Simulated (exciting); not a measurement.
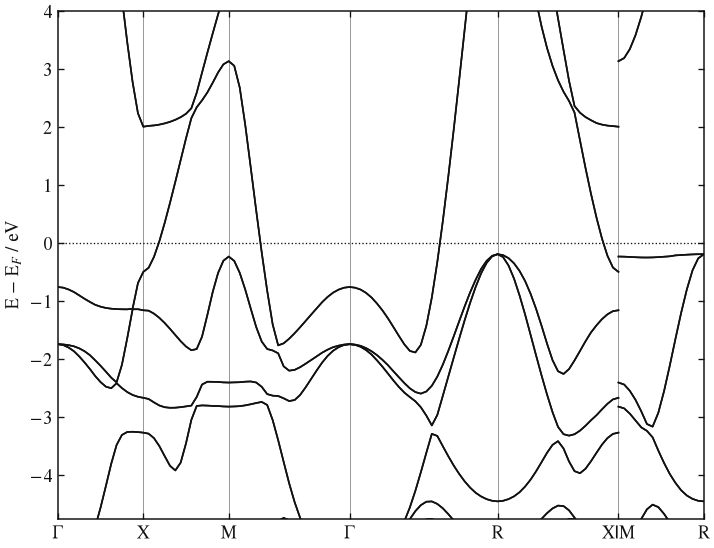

Band structure of simple cubic Au, space group Pm-3m (No. 221), 1 atom in the cell (cubic a = 2.748 Å). Method: LDA, all-electron LAPW+lo, shipped species files, valence relativity iora*, spin-orbit coupling, no magnetisation, 10×10×10 k mesh, Methfessel-Paxton smearing of 0.1 eV (exciting sodium). Energies are counted from the Fermi level.

A metal: 2 spinor bands cross the Fermi level along this path (the two partners of a degenerate pair count as two). Bands cross the Fermi level on X–M, M–Γ, Γ–R and R–X, and not on Γ–X and M–R.

The cell was built by a generator and needn't be a form met in nature.

Time and hardware: the LDA band structure with spin-orbit coupling behind this took 6 min (wall time) on one thread of Arm Neoverse N1. Command: `OMP_NUM_THREADS=1 exciting_smp`. The host was shared, so the time is rough.
